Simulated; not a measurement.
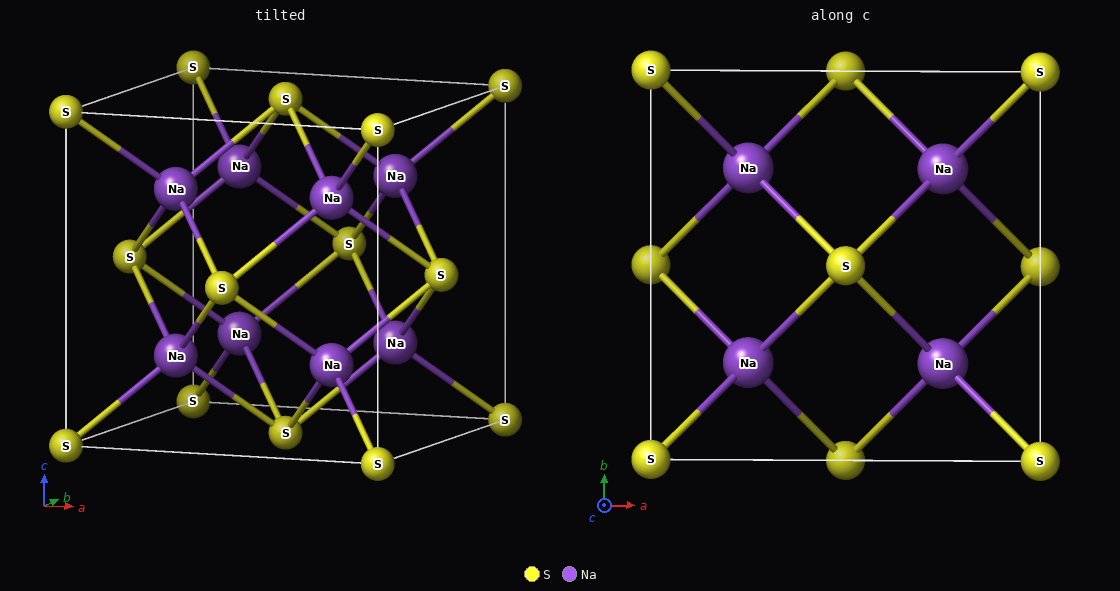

Shown here is a ball-and-stick view of the crystal, taken slightly off an axis and along the c axis. The edges of the drawn cell (a repeat of the simulation cell) are marked.

Na$_{2}$S, a = 6.511 Å, b = 6.511 Å, c = 6.511 Å, α = 90.00°, β = 90.00°, γ = 90.29°. Strictly the space group is Immm (No. 71, within 0.01 Å). It is a distorted form of a face-centred cubic structure, space group Fm-3m (No. 225) within 0.25 Å: antifluorite. Provenance: a structure type filled with these elements by a generator (whether the compound takes this form wasn't checked). The cell was then strained or its atoms displaced on purpose. An electronic-structure calculation with the program was run on it.

This one geometry was computed with an electronic-structure code (DFT, plane waves, PAW) at three levels of theory: HSE06, PBE and r2SCAN. It was relaxed with r2SCAN and then strained.

How does the band gap change with the level of theory?

Answer. PBE: a gap of 2.53 eV, direct; r2SCAN: a gap of 3.08 eV, direct; HSE06: a gap of 3.52 eV, direct.

Collect the results in a table.

Answer.
| level | cutoff (eV) | k-mesh of the run's cell | gap (eV) | pressure (GPa) |
| --- | --- | --- | --- | --- |
| HSE06 | 420 | 6×6×6 | 3.52 | 0.2 |
| PBE | 420 | 8×8×8 | 2.53 | 0.8 |
| r2SCAN | 500 | 8×8×8 | 3.08 | 0.0 |

Gaps are taken on the k-mesh, the band path or extra points of each run.

Wall times with 3 atoms in the input: PBE single point, 2 s; r2SCAN single point, 4.8 s; HSE06 single point, 40 s. They ran on 4 threads of Arm Neoverse V1. Launch command: `dft run input.yaml --threads 4 --pin off --max-ram 4608MiB --backend cpu --events-out ev --progress --plain --runs-dir out`. The times give a sense of scale, and aren't a controlled comparison. The hosts were shared, so the times are rough. The program was a development build.
